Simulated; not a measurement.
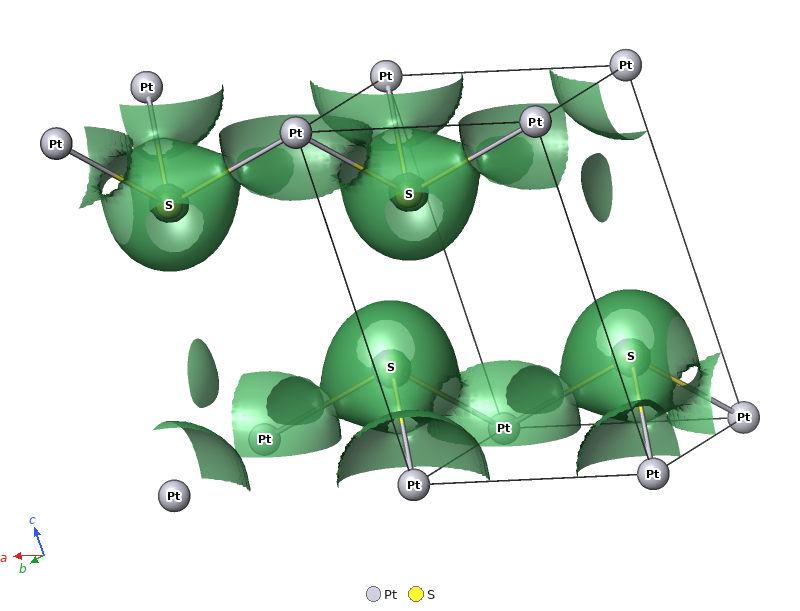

The picture shows: PtS$_{2}$. Isosurface of the valence electron density at 0.6 e/Å³ (green), seen at an oblique angle. Sticks mark near contacts.

Space group P-1; started from the CdCl2 (3R octahedral) bulk prototype, which need not be the ambient phase; changed on purpose from its base cell (shear xy strain -5.2%).

Computed with DFT, r2SCAN, plane waves, PAW.

Core electrons are frozen (PAW), and the valence fields are smoothed inside the atomic spheres.

Input file:

```
crystal:
  lattice:
    - [1.7377019866, 0.9723849589, 5.5230462181]
    - [-1.7911838198, 1.0650182113, 5.5230462181]
    - [0.0534818332, -2.0374031703, 5.5230462181]
  atoms:
    - { symbol: Pt, position: [0.0, 0.0, 0.0] }
    - { symbol: S, position: [0.2482469257, 0.2678508691, 0.2585819514] }
    - { symbol: S, position: [0.7517530743, 0.7321491309, 0.7414180486] }
kpoints:
  mp_grid: { grid: [8, 8, 8] }
  band_path:
    path:
      - [0.0, 0.0, 0.0]
      - [0.5, 0.5, 0.5]
      - [0.8106532132, 0.1893467868, 0.5]
      - [0.5, -0.1893467868, 0.1893467868]
      - [0.5, 0.0, 0.0]
      - [0.3446733934, -0.3446733934, 0.0]
      - [0.6553266066, 0.0, 0.3446733934]
      - [0.5, 0.0, 0.5]
      - [0.25, 0.25, -0.5]
      - [0.34375, 0.169271, 0.171875]
      - [0.234375, -0.007812, -0.252604]
    npoints: 1
hamiltonian:
  xc: r2scan
scf:
  occupations: { method: fixed }
  n_extra_bands: 4
output:
  forces: true
  stress: true
  eigenvalues: true
  write_density: true
  write_potential: true
  elf: true
  volumetric_format: npy
```

Launched as:

```sh
dft run input.yaml --threads 4 --pin off --max-ram 3686MiB --backend cpu --events-out ev --progress --plain --runs-dir out
```

Below, planes, directions and counts refer to the conventional cell (a = 3.45 Å, b = 3.53 Å, c = 5.87 Å, α = 73.05°, β = 73.20°, γ = 62.27°).

> What does this surface tell about the bonding?

At this value the density is joined into sheets; it holds about 70 % of the electrons treated as valence (semicore included). It bridges the shortest Pt–S (2.37 Å) contacts, where the density stays above the isovalue. On the grid the lowest density along these lines, outside the cores, is 0.69 e/Å³ (Pt–S, 2.37 Å).

> Metal or insulator at this level of theory?

It is gapped, with a Kohn–Sham gap of 0.93 eV at the computed k-points, an upper bound to the gap of this method.

Timing: the r2SCAN single point behind this (3 atoms in its input) took 7.7 s of wall time on 4 threads (processor not recorded). The program was a development build.
